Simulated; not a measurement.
Field-gradient calculation of LiFeW₂O₈ (part 2 of 2)

LiFeW₂O₈ (24 atoms in the cell); DFT, PBE, plane-wave PAW, default files, scalar-relativistic, spin-polarised; cutoff 420 eV, 3×3×5 k-mesh, Fermi–Dirac smearing of 0.02 eV, collinear spins. It belongs to a series of runs on one base structure; here: atom 19 (O) moved by 0.10 A.

Geometry of the input (Å; fractional positions):
```
4.6442  -5.7091  0.0000
4.6442  5.7091  0.0000
-0.0511  0.0000  4.9015
Li 0.1616  0.8384  0.2500
Li 0.8384  0.1616  0.7500
Fe 0.3360  0.6640  0.7500
Fe 0.6640  0.3360  0.2500
W  0.1542  0.3378  0.2465
W  0.6622  0.8458  0.2535
W  0.8458  0.6622  0.7535
W  0.3378  0.1542  0.7465
O  0.3048  0.4230  0.9266
O  0.5770  0.6952  0.5734
O  0.6952  0.5770  0.0734
O  0.4230  0.3048  0.4266
O  0.1971  0.5629  0.4130
O  0.4371  0.8029  0.0870
O  0.8029  0.4371  0.5870
O  0.5629  0.1971  0.9130
O  0.0945  0.1937  0.5586
O  0.8063  0.9055  0.9414
O  0.9008  0.8138  0.4558
O  0.1937  0.0945  0.0586
O  0.9273  0.3149  0.1020
O  0.6851  0.0727  0.3980
O  0.0727  0.6851  0.8980
O  0.3149  0.9273  0.6020
```

Output, continued:
```
--- PAW observables at the nuclei: V_zz in 10²¹ V/m², potentials from the cell's mean, atoms counted from 1 ---
  atom   1  Li V_zz =    +0.023160   η = 0.2976   by run symmetry: allowed   C_q = -0.0225 MHz
            electrostatic potential = -173.925678 V   contact ρ = 94.375688 e/Å³   contact ρ_s (e/Å³): all electrons +0.006696, valence +0.006513
  atom   2  Li V_zz =    +0.011478   η = 0.6039   by run symmetry: allowed   C_q = -0.0111 MHz
            electrostatic potential = -174.045933 V   contact ρ = 94.389538 e/Å³   contact ρ_s (e/Å³): all electrons -0.006970, valence -0.006799
  atom   3  Fe V_zz =    +2.895447   η = 0.6138   by run symmetry: allowed   C_q = +11.2019 MHz
            electrostatic potential = -3203.746249 V   contact ρ = 100566.784360 e/Å³   contact ρ_s (e/Å³): all electrons -4.048073, valence +5.735149
  atom   4  Fe V_zz =    +2.909362   η = 0.6091   by run symmetry: allowed   C_q = +11.2557 MHz
            electrostatic potential = -3203.731455 V   contact ρ = 100566.780493 e/Å³   contact ρ_s (e/Å³): all electrons +4.050862, valence -5.740871
  atom   5  W  V_zz =   +20.659238   η = 0.2195   by run symmetry: allowed
            electrostatic potential = -14802.259590 V   contact ρ = 8822152.689973 e/Å³   contact ρ_s (e/Å³): all electrons +0.684391, valence +0.686101
  atom   6  W  V_zz =   +22.430318   η = 0.0867   by run symmetry: allowed
            electrostatic potential = -14802.289547 V   contact ρ = 8822153.376393 e/Å³   contact ρ_s (e/Å³): all electrons +0.728769, valence +0.731014
  atom   7  W  V_zz =   +21.614747   η = 0.5142   by run symmetry: allowed
            electrostatic potential = -14802.333072 V   contact ρ = 8822156.319177 e/Å³   contact ρ_s (e/Å³): all electrons -0.665488, valence -0.666352
  atom   8  W  V_zz =   +20.642830   η = 0.2147   by run symmetry: allowed
            electrostatic potential = -14802.259506 V   contact ρ = 8822152.630957 e/Å³   contact ρ_s (e/Å³): all electrons -0.684613, valence -0.686018
  atom   9  O  V_zz =    -4.547356   η = 0.8406   by run symmetry: allowed   C_q = +2.8126 MHz
            electrostatic potential = -625.426817 V   contact ρ = 2157.365860 e/Å³   contact ρ_s (e/Å³): all electrons +0.735912, valence +0.918655
  atom  10  O  V_zz =    -4.499286   η = 0.8424   by run symmetry: allowed   C_q = +2.7829 MHz
            electrostatic potential = -625.473038 V   contact ρ = 2157.361712 e/Å³   contact ρ_s (e/Å³): all electrons +0.723509, valence +0.912841
  atom  11  O  V_zz =    -4.505892   η = 0.8589   by run symmetry: allowed   C_q = +2.7870 MHz
            electrostatic potential = -625.414973 V   contact ρ = 2157.341428 e/Å³   contact ρ_s (e/Å³): all electrons -0.740792, valence -0.922888
  atom  12  O  V_zz =    -4.536777   η = 0.8421   by run symmetry: allowed   C_q = +2.8061 MHz
            electrostatic potential = -625.424052 V   contact ρ = 2157.370296 e/Å³   contact ρ_s (e/Å³): all electrons -0.737034, valence -0.921438
  atom  13  O  V_zz =    +2.233835   η = 0.4802   by run symmetry: allowed   C_q = -1.3817 MHz
            electrostatic potential = -625.410615 V   contact ρ = 2158.390285 e/Å³   contact ρ_s (e/Å³): all electrons +0.656516, valence +0.769354
  atom  14  O  V_zz =    +2.360370   η = 0.4421   by run symmetry: allowed   C_q = -1.4599 MHz
            electrostatic potential = -625.436469 V   contact ρ = 2158.396259 e/Å³   contact ρ_s (e/Å³): all electrons +0.656364, valence +0.769050
  atom  15  O  V_zz =    +2.163661   η = 0.4120   by run symmetry: allowed   C_q = -1.3383 MHz
            electrostatic potential = -625.420183 V   contact ρ = 2158.397315 e/Å³   contact ρ_s (e/Å³): all electrons -0.650043, valence -0.764035
  atom  16  O  V_zz =    +2.248724   η = 0.4411   by run symmetry: allowed   C_q = -1.3909 MHz
            electrostatic potential = -625.417485 V   contact ρ = 2158.415863 e/Å³   contact ρ_s (e/Å³): all electrons -0.655028, valence -0.769513
  atom  17  O  V_zz =    -2.885662   η = 0.4827   by run symmetry: allowed   C_q = +1.7848 MHz
            electrostatic potential = -625.615820 V   contact ρ = 2157.911744 e/Å³   contact ρ_s (e/Å³): all electrons -0.028772, valence -0.024426
  atom  18  O  V_zz =    -2.671653   η = 0.4467   by run symmetry: allowed   C_q = +1.6525 MHz
            electrostatic potential = -625.636115 V   contact ρ = 2157.959538 e/Å³   contact ρ_s (e/Å³): all electrons -0.028479, valence -0.023738
  atom  19  O  V_zz =    -2.777903   η = 0.6969   by run symmetry: allowed   C_q = +1.7182 MHz
            electrostatic potential = -625.551840 V   contact ρ = 2157.871154 e/Å³   contact ρ_s (e/Å³): all electrons +0.033010, valence +0.030540
  atom  20  O  V_zz =    -2.885632   η = 0.4761   by run symmetry: allowed   C_q = +1.7848 MHz
            electrostatic potential = -625.608976 V   contact ρ = 2157.886972 e/Å³   contact ρ_s (e/Å³): all electrons +0.029335, valence +0.024536
  atom  21  O  V_zz =    +2.779130   η = 0.2142   by run symmetry: allowed   C_q = -1.7190 MHz
            electrostatic potential = -625.340205 V   contact ρ = 2158.585293 e/Å³   contact ρ_s (e/Å³): all electrons -0.618890, valence -0.668866
  atom  22  O  V_zz =    +2.787058   η = 0.2583   by run symmetry: allowed   C_q = -1.7239 MHz
            electrostatic potential = -625.366062 V   contact ρ = 2158.581685 e/Å³   contact ρ_s (e/Å³): all electrons -0.616306, valence -0.667462
  atom  23  O  V_zz =    +2.903465   η = 0.1610   by run symmetry: allowed   C_q = -1.7959 MHz
            electrostatic potential = -625.362516 V   contact ρ = 2158.529944 e/Å³   contact ρ_s (e/Å³): all electrons +0.617366, valence +0.667621
  atom  24  O  V_zz =    +2.771736   η = 0.2143   by run symmetry: allowed   C_q = -1.7144 MHz
            electrostatic potential = -625.339217 V   contact ρ = 2158.575854 e/Å³   contact ρ_s (e/Å³): all electrons +0.618498, valence +0.667724
--- Band table (eV; the first three rows and the last of 46) ---
  k-point 0 ↑: bands = ["-81.4171", "-76.6911", "-65.8363", "-65.8247", "-65.8168", "-65.7934", "-47.4487", "-47.4174", "-47.3209", "-42.8170", "-42.7840", "-42.7554", "-34.4751", "-34.3678", "-30.2419", "-30.2306", "-30.2137", "-30.1945", "-30.1728", "-30.1577", "-30.1232", "-30.1057", "-30.0944", "-30.0816", "-30.0601", "-30.0466", "-10.0003", "-9.4934", "-8.9923", "-8.8153", "-8.7364", "-8.5899", "-8.5387", "-8.4407", "-8.4161", "-8.3804", "-8.3366", "-8.1913", "-8.0886", "-8.0104", "-7.9302", "-7.8673", "2.1855", "2.4286", "2.6478", "2.7172", "2.8853", "3.0482", "3.0614", "3.2752", "3.4496", "3.5452", "3.6229", "3.9143", "4.0532", "4.1256", "4.2904", "4.3154", "4.5544", "4.6057", "4.6461", "4.8365", "4.9505", "5.0965", "5.1154", "5.1765", "5.2894", "5.5971", "5.6520", "5.6948", "5.7775", "5.9628", "6.0668", "6.1559", "6.1812", "6.2776", "6.4305", "6.5284", "6.6193", "6.7228", "6.9099", "6.9708", "7.1977", "7.2261", "7.2438", "7.4119", "7.4559", "7.5841", "7.6416", "7.8259", "7.9524", "7.9808", "8.0231", "8.4402", "8.5052", "9.9840", "10.0132", "10.1460", "10.8641", "10.9223", "11.8977", "12.0754", "12.2064", "12.2285", "12.2737", "12.4631", "12.6185", "12.8332", "13.1629", "13.2036", "13.2437", "13.4526", "15.3765", "15.6704", "16.0627", "16.3689", "16.3888", "16.4239", "16.8417", "17.3910", "17.6323", "18.6357", "19.1387", "19.5714"]
  k-point 1 ↑: bands = ["-81.4171", "-76.6911", "-65.8358", "-65.8251", "-65.8166", "-65.7936", "-47.4487", "-47.4174", "-47.3209", "-42.8170", "-42.7840", "-42.7554", "-34.4750", "-34.3678", "-30.2429", "-30.2323", "-30.2186", "-30.1993", "-30.1699", "-30.1540", "-30.1324", "-30.1140", "-30.0839", "-30.0746", "-30.0592", "-30.0430", "-9.8649", "-9.3963", "-9.0371", "-8.7646", "-8.7521", "-8.6551", "-8.5670", "-8.5053", "-8.4689", "-8.3262", "-8.2894", "-8.2819", "-8.0608", "-8.0043", "-7.9939", "-7.8917", "2.2595", "2.5477", "2.6568", "2.8097", "2.9562", "3.0497", "3.1211", "3.2472", "3.2726", "3.3929", "3.5770", "3.8365", "3.8782", "4.0787", "4.2273", "4.3589", "4.4505", "4.5785", "4.6739", "4.8622", "4.9299", "5.1605", "5.3022", "5.3848", "5.4698", "5.5462", "5.6299", "5.6798", "5.9287", "5.9890", "6.0692", "6.1311", "6.2119", "6.3452", "6.4328", "6.5841", "6.6378", "6.7506", "6.8103", "6.9970", "7.0205", "7.1116", "7.1995", "7.3293", "7.4617", "7.5239", "7.6497", "7.7719", "7.8326", "7.9475", "8.0102", "8.4141", "8.7488", "9.9522", "10.0159", "10.1722", "10.8438", "11.1423", "11.8530", "12.0169", "12.1101", "12.2668", "12.4464", "12.5488", "12.6103", "12.7677", "13.0249", "13.0949", "13.1703", "13.3049", "15.4541", "15.8378", "15.9385", "16.0842", "16.2580", "16.7153", "16.9681", "17.5818", "17.7292", "18.7947", "19.2424", "19.5343"]
  k-point 2 ↑: bands = ["-81.4171", "-76.6911", "-65.8349", "-65.8260", "-65.8162", "-65.7940", "-47.4487", "-47.4174", "-47.3209", "-42.8170", "-42.7840", "-42.7554", "-34.4750", "-34.3677", "-30.2431", "-30.2345", "-30.2279", "-30.2070", "-30.1619", "-30.1459", "-30.1451", "-30.1274", "-30.0690", "-30.0665", "-30.0603", "-30.0377", "-9.5033", "-9.1808", "-9.0745", "-8.9342", "-8.8336", "-8.7519", "-8.7254", "-8.6036", "-8.3789", "-8.3530", "-8.2622", "-8.2183", "-8.0856", "-8.0509", "-8.0028", "-7.9490", "2.3550", "2.6102", "2.6912", "2.7642", "2.9357", "2.9561", "3.0898", "3.2560", "3.3199", "3.4956", "3.6810", "3.8211", "3.9391", "4.0439", "4.1268", "4.3332", "4.3468", "4.5220", "4.6582", "4.8377", "5.0511", "5.1799", "5.2896", "5.3817", "5.4191", "5.4953", "5.7166", "5.7886", "5.8595", "5.9163", "6.0293", "6.1603", "6.2716", "6.3941", "6.5314", "6.5620", "6.6502", "6.7074", "6.8278", "6.8759", "7.0572", "7.1180", "7.1960", "7.3321", "7.4420", "7.5168", "7.5805", "7.6845", "7.7844", "7.9339", "8.0005", "8.4699", "8.8114", "9.9276", "10.0535", "10.1832", "10.9551", "11.2411", "11.9577", "12.1305", "12.2363", "12.2765", "12.3352", "12.4183", "12.6982", "12.7258", "12.8273", "12.8943", "12.9808", "13.1393", "15.3342", "15.5964", "15.8478", "15.9484", "16.9127", "17.1631", "17.2518", "17.5609", "17.8033", "18.4860", "19.2019", "19.6543"]
  k-point 22 ↓: bands = ["-81.4339", "-76.6785", "-65.8356", "-65.8253", "-65.8091", "-65.8006", "-47.4644", "-47.4344", "-47.3380", "-42.8036", "-42.7726", "-42.7425", "-34.4740", "-34.3688", "-30.2429", "-30.2297", "-30.2185", "-30.2026", "-30.1695", "-30.1519", "-30.1324", "-30.1154", "-30.0841", "-30.0735", "-30.0589", "-30.0418", "-9.7038", "-9.4859", "-9.0212", "-8.8851", "-8.7421", "-8.7175", "-8.5569", "-8.4973", "-8.4402", "-8.3833", "-8.2994", "-8.2407", "-8.1186", "-8.0282", "-7.9533", "-7.8071", "2.5206", "2.7249", "2.7742", "2.8889", "2.9835", "3.0373", "3.0979", "3.2874", "3.3837", "3.5076", "3.6427", "3.6835", "3.7697", "3.9390", "4.0794", "4.2305", "4.3338", "4.5067", "4.6665", "4.7322", "4.8479", "5.0112", "5.0951", "5.1660", "5.2228", "5.4907", "5.6743", "5.7798", "5.8745", "5.9574", "6.0832", "6.2111", "6.2714", "6.3765", "6.5765", "6.6409", "6.7507", "6.8776", "6.9553", "7.0323", "7.0877", "7.1524", "7.2538", "7.2898", "7.3638", "7.4661", "7.5085", "7.7789", "7.8452", "7.9227", "8.0221", "8.5712", "8.8316", "10.0136", "10.0900", "10.1700", "10.9934", "11.2749", "11.8356", "11.9938", "12.1508", "12.2756", "12.4078", "12.5552", "12.6599", "12.7363", "12.8515", "13.0166", "13.2258", "13.2936", "15.6337", "15.7402", "16.0254", "16.1514", "16.5088", "16.7109", "17.0656", "17.4641", "17.6095", "17.7917", "18.7155", "19.2123"]
--- Löwdin populations: 24 sites ---
  site symbol       q [e]    m [muB]
     0     Li      2.3018     0.0016
     1     Li      2.3030    -0.0015
     2     Fe     14.4495     3.8843
     3     Fe     14.4482    -3.8873
     4      W     12.1602     0.0162
     5      W     12.1617     0.0166
     6      W     12.1611    -0.0154
     7      W     12.1597    -0.0160
     8      O      6.7499     0.1774
     9      O      6.7511     0.1822
    10      O      6.7534    -0.1773
    11      O      6.7496    -0.1787
    12      O      6.6591     0.1155
    13      O      6.6580     0.1154
    14      O      6.6613    -0.1164
    15      O      6.6564    -0.1167
    16      O      6.6742     0.0042
    17      O      6.6745     0.0044
    18      O      6.6551    -0.0027
    19      O      6.6761    -0.0045
    20      O      6.6468    -0.0581
    21      O      6.6460    -0.0588
    22      O      6.6530     0.0583
    23      O      6.6478     0.0575
  spilling = 0.004961 (of n_electrons = 190.000000)
```

File populations.tsv:
```
# site	symbol	l	j	q_up	q_dn
# orbitals = lowdin
# n_electrons = 190.000000
# spilling = 0.004961
0	Li	0_1S	-	0.992903	0.992816
0	Li	0_2S	-	0.158757	0.157278
1	Li	0_1S	-	0.992608	0.992697
1	Li	0_2S	-	0.158131	0.159586
2	Fe	0_3S	-	0.994518	0.995005
2	Fe	0_4S	-	0.235393	0.220393
2	Fe	1_3P	-	2.998047	2.997876
2	Fe	2_3D	-	4.938929	1.069344
3	Fe	0_3S	-	0.995002	0.994515
3	Fe	0_4S	-	0.220379	0.235386
3	Fe	1_3P	-	2.997879	2.998047
3	Fe	2_3D	-	1.067157	4.939786
4	W	0_5S	-	0.986218	0.986072
4	W	0_6S	-	0.230979	0.230965
4	W	1_5P	-	2.989239	2.989010
4	W	2_5D	-	1.881758	1.865917
5	W	0_5S	-	0.986170	0.986027
5	W	0_6S	-	0.231159	0.231070
5	W	1_5P	-	2.989281	2.989051
5	W	2_5D	-	1.882519	1.866381
6	W	0_5S	-	0.985890	0.986036
6	W	0_6S	-	0.230100	0.230092
6	W	1_5P	-	2.988543	2.988780
6	W	2_5D	-	1.868325	1.883318
7	W	0_5S	-	0.986074	0.986220
7	W	0_6S	-	0.230894	0.230895
7	W	1_5P	-	2.989005	2.989242
7	W	2_5D	-	1.865924	1.881490
8	O	0_2S	-	0.902774	0.884953
8	O	1_2P	-	2.560863	2.401289
9	O	0_2S	-	0.902740	0.885107
9	O	1_2P	-	2.563897	2.399363
10	O	0_2S	-	0.884853	0.902755
10	O	1_2P	-	2.403200	2.562624
11	O	0_2S	-	0.884966	0.902804
11	O	1_2P	-	2.400450	2.561337
12	O	0_2S	-	0.902587	0.887388
12	O	1_2P	-	2.484694	2.384398
13	O	0_2S	-	0.902498	0.887279
13	O	1_2P	-	2.484214	2.384046
14	O	0_2S	-	0.887474	0.902600
14	O	1_2P	-	2.384983	2.486235
15	O	0_2S	-	0.887500	0.902681
15	O	1_2P	-	2.382353	2.483864
16	O	0_2S	-	0.886417	0.886853
16	O	1_2P	-	2.452770	2.448183
17	O	0_2S	-	0.886836	0.887265
17	O	1_2P	-	2.452606	2.447781
18	O	0_2S	-	0.882943	0.882456
18	O	1_2P	-	2.443246	2.446461
19	O	0_2S	-	0.886732	0.886289
19	O	1_2P	-	2.449083	2.454003
20	O	0_2S	-	0.888710	0.901009
20	O	1_2P	-	2.405663	2.451455
21	O	0_2S	-	0.888692	0.900983
21	O	1_2P	-	2.404863	2.451413
22	O	0_2S	-	0.900843	0.888587
22	O	1_2P	-	2.454801	2.408777
23	O	0_2S	-	0.901005	0.888710
23	O	1_2P	-	2.451648	2.406439
```

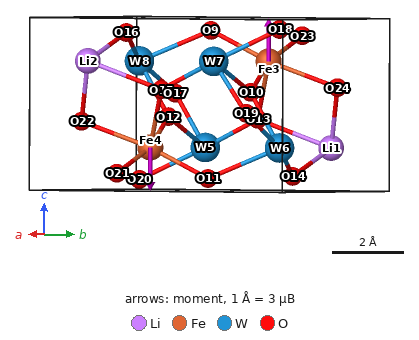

Fig. 1: Magnetic moments of the sites as pink arrows (ball-and-stick view of the cell of the calculation, seen at an oblique angle; atoms are numbered from 1 in the order of the input); small moments hardly show. The run is collinear, so the axis drawn is arbitrary. Site moments: Fe4 (−3.70 μB); Fe3 (3.69 μB); O10 (0.13 μB); O12 (−0.13 μB); O9 (0.13 μB); O11 (−0.13 μB); O15, O16 (−0.08 μB), among others. They are counted near the atoms and needn't add up to the moment of the cell.

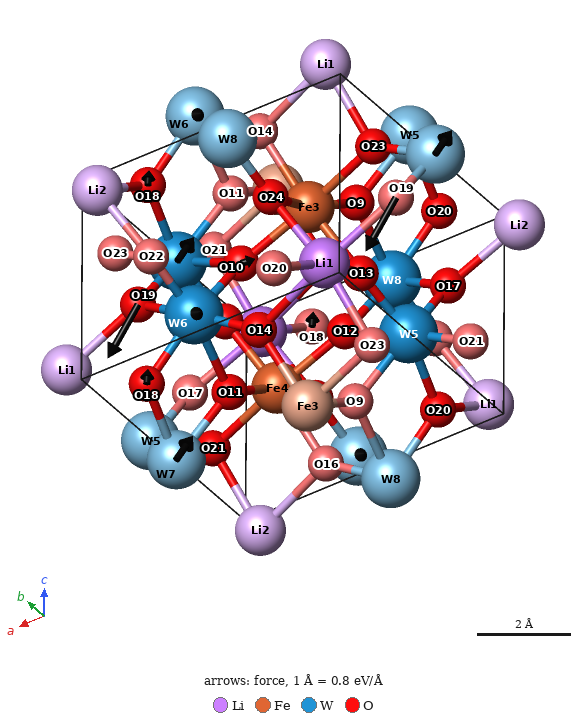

Fig. 2: Forces on the atoms as black arrows (ball-and-stick view of the cell of the calculation, seen at an oblique angle; neighbours outside the cell are drawn fainter; atoms are numbered from 1 in the order of the input); the smallest are left out. The largest act on O19 (1.08 eV/Å); W7 (0.61 eV/Å). The geometry is not a stationary point of this energy.

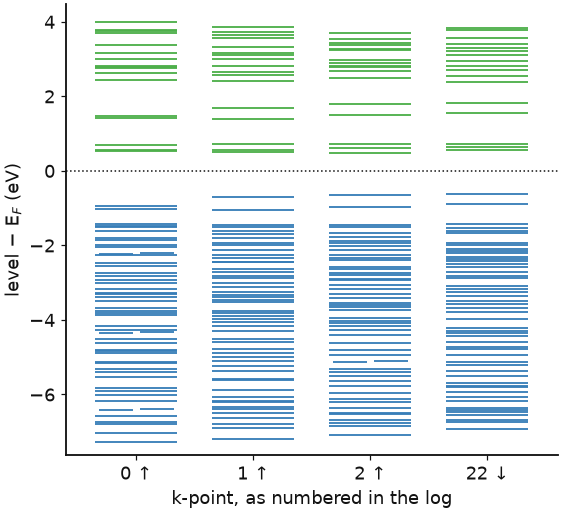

Fig. 3: Kohn–Sham levels near the Fermi level (dotted) at the few k-points that the log prints; levels within 0.02 eV of each other stand side by side. Among these points the highest filled and lowest empty levels are 1.10 eV apart; the gap on the full mesh, 0.94 eV, has an edge at a point that isn't printed.

Results in brief:

| quantity | value |
| --- | --- |
| outcome | converged |
| space group (tolerance 0.01 Å) | P1 (1) |
| electrons treated | 190 |
| free energy | −59996.6508 eV |
| Fermi energy | 9.454 eV |
| gap on the k-point mesh | 0.94 eV |
| net moment of the cell | 0.00 μB |
| integrated absolute moment | 9.56 μB |
| pressure | 4.55 GPa |
| field gradient V_zz (10²¹ V/m²) | Li 0.0232, Li 0.0115, Fe 2.90, Fe 2.91, W 20.66, W 22.43, W 21.61, W 20.64 (the first 8 of 24 sites) |
| largest force (length of the vector) | 1.078 eV/Å |
| wall time | 100 s (CPU time 6.3 min) |
| peak memory | 2.2 GiB |

Remarks:

Warnings of the run: the field gradients leave out spin–orbit coupling; starting moments were lost or changed; no lower state was ruled out. Semilocal DFT without U tends to delocalise the d electrons of such compounds and to underestimate the gap. Spin–orbit coupling is left out, which matters for W.

Hardware: 4 threads of Intel Xeon 6975P-C (Granite Rapids). The host was shared, and the program was a development build.
